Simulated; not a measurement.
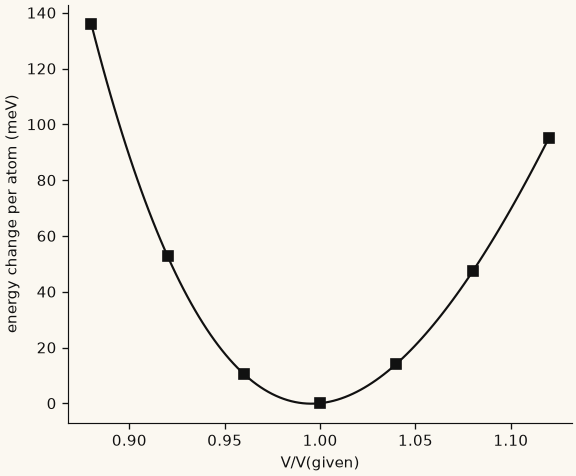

The picture above shows the energy change per atom against V/V(given).

Method: plane-wave DFT, scalar-relativistic PAW made under PBE with cores redone for the functional, no dispersion; the given relaxed cell is scaled uniformly, energy at zero smearing counts from the unscaled cell, pressure at the given Fermi-Dirac smearing is positive in compression. Level: RPBE, no spin polarisation.

For which of these solids was it computed?
A. Tl, Fd-3m (No. 227), 49.3 Å³/atom
B. Rh, Fd-3m (No. 227), 21.5 Å³/atom
C. Sc, P6_3/mmc (No. 194), 25.7 Å³/atom

Answer. B, Rh: energy change per atom from 0 meV to 136 meV, V0 21.42 Å³/atom, B0 117 GPa. The others give: Tl, energy change per atom from 0.00 meV to 29.26 meV, V0 49.25 Å³/atom, B0 10.2 GPa; Sc, energy change per atom from 0.00 meV to 62.70 meV, V0 25.63 Å³/atom, B0 49.1 GPa.

Time and hardware: 21 timed runs behind this (RPBE equation of state; inputs of 2 to 4 atoms) took 1.2 to 5.7 s of wall time each (median 1.5 s), on 2 threads of Arm Neoverse V1 (where recorded). Some hosts were shared, and the program was a development build.
